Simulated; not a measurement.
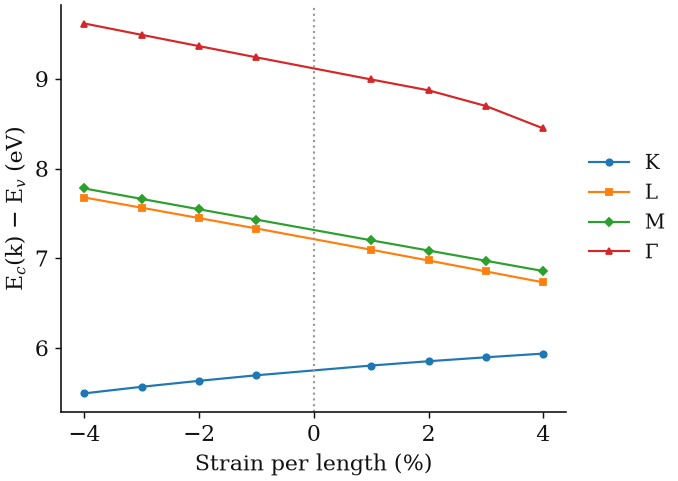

Lowest conduction level at each named k point, counted from the valence-band top at Γ. The names follow the standardised cell of this lattice; in reduced coordinates of the cell that was run, K is (0.333, 0.333, 0), L is (0.5, 0, 0.5) and M is (0.5, 0, 0). One run is left out (dotted line).

System: wurtzite BN, space group P6_3mc (No. 186), 4 atoms in the cell, relaxed with r2SCAN; unstrained, a = 2.544 Å, c = 4.208 Å (hexagonal axes). All lengths are scaled by the strain listed, and the atoms are relaxed again with r2SCAN. Points keep the names and reduced coordinates of the unstrained primitive cell. Computed with an electronic-structure code: r2SCAN, built-in PAW set, no spin polarisation, no spin-orbit coupling, 12×12×6 k mesh, 500 eV cutoff, fixed occupations.

| strain | K (eV) | L (eV) | M (eV) | Γ (eV) |
| --- | --- | --- | --- | --- |
| −4 % | 5.49 | 7.68 | 7.78 | 9.62 |
| −3 % | 5.57 | 7.56 | 7.66 | 9.49 |
| −2 % | 5.63 | 7.45 | 7.55 | 9.37 |
| −1 % | 5.70 | 7.33 | 7.43 | 9.24 |
| +1 % | 5.80 | 7.10 | 7.20 | 8.99 |
| +2 % | 5.85 | 6.98 | 7.09 | 8.87 |
| +3 % | 5.90 | 6.85 | 6.97 | 8.70 |
| +4 % | 5.94 | 6.73 | 6.86 | 8.45 |

**Fill in the row for 0 %.**

Fits through the other points give 5.75 eV at K (a parabola), 7.21 eV at L (a straight line), 7.32 eV at M (a straight line) and 9.13 eV at Γ (a parabola). The run itself gives 5.75, 7.21, 7.31 and 9.12 eV, within 0.01 eV of the estimates.

**Which of these conduction levels is lowest, and does that change?**

The lowest is the one at K, over the whole range, so among these points the gap stays indirect.

The PAW data sets were made with another functional. LDA, GGA and most meta-GGA functionals understate gaps. The usual form of BN is layered hexagonal.

Cost: 9 timed runs behind this (r2SCAN single point; inputs of 4 atoms) needed 1.9 to 7.6 s of wall time each (median 2.3 s), on 2 to 4 threads of various AMD EPYC, Arm Neoverse and Intel Xeon processors. Launch command of the longest: `dft run input.yaml --threads 4 --pin off --max-ram 4608MiB --backend cpu --events-out ev --progress --plain --runs-dir out`. The hosts were shared, so the times are rough. The program was a development build.
